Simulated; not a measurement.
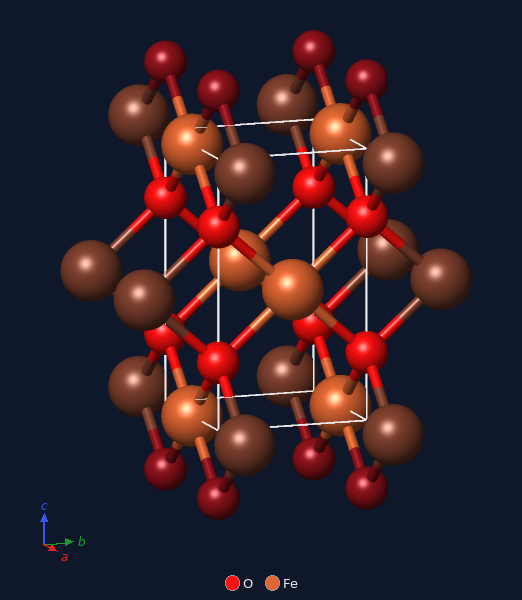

The image is a ball-and-stick drawing of a crystal, viewed slightly off an axis. The edges of the conventional unit cell are marked. Bonded atoms from the next cells complete the picture, in fainter colours. Cell: a = 2.88 Å, b = 2.88 Å, c = 5.06 Å, α = 90.00°, β = 90.00°, γ = 90.00°.

The model is a generated cell, made by putting these elements into a known structure type (the compound may or may not exist in this form); its atoms and cell weren't optimised. It was the input of a calculation with the program.

**Summary of the structure:**

Its composition is FeO. The structure has P4_2/mmc (No. 131) symmetry and a primitive tetragonal lattice. The cell has 4 atoms, namely 2 Fe, 2 O. The O atoms are each bonded to four Fe in a distorted tetrahedral arrangement at about 1.9 Å. Around each Fe lie four O in a distorted square planar arrangement at about 1.9 Å. Not all metal-metal contacts are counted. The bonds build a three-dimensional framework.

Calculation details: DFT, PAW plane waves, PBE; a cutoff energy of 420 eV, k-point mesh 6×6×4, Fermi-Dirac smearing of 0.1 eV, spinor wavefunctions.

**Which atoms carry magnetic moments in this run, and how do they order?**

The state reached is antiferromagnetic. Sizes: Fe 2.6 μB; net moment 0.0 μB in the run's cell of 4 atoms.

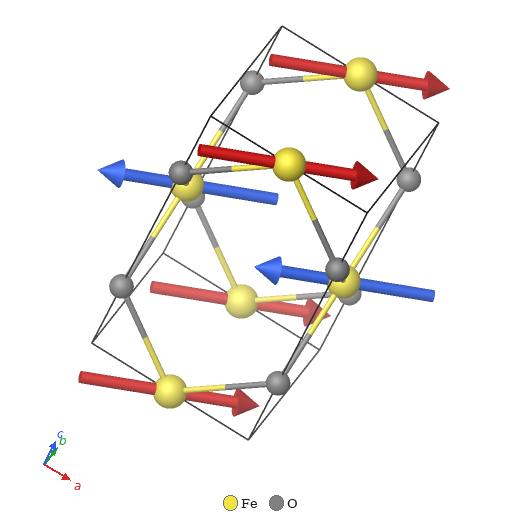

Site moments above 0.25 μB as arrows, small induced ones on non-metal atoms left out (red along the largest or up, blue against, purple across). The run's cell of 4 atoms is drawn.

**Classify it as metallic or gapped, with the value.**

A metal: bands cross the Fermi level.

**How charged are the atoms, by the Bader scheme?**

Fe +1.14 e; O -1.14 e.

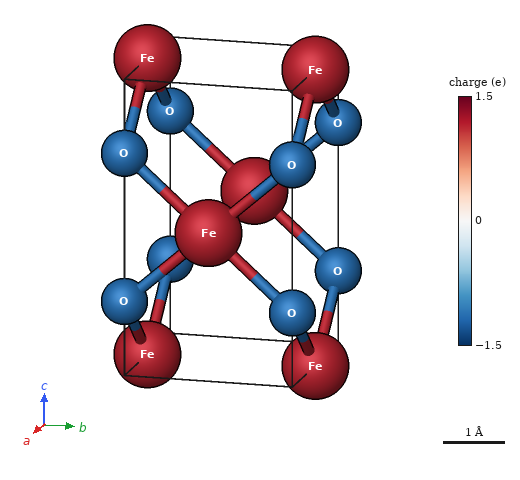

The atoms coloured by those charges. The run's cell of 4 atoms is drawn.

**Can this geometry be taken as optimised?**

No. All forces vanish to within 0.01 eV/Å. The pressure is 8.3 GPa, so the cell would expand. The stress isn't hydrostatic: its largest component is 15.7 GPa in size.

Cost: the run behind this (4 atoms in its input) took 17 s of wall time on 2 threads (processor not recorded). The program was a development build.
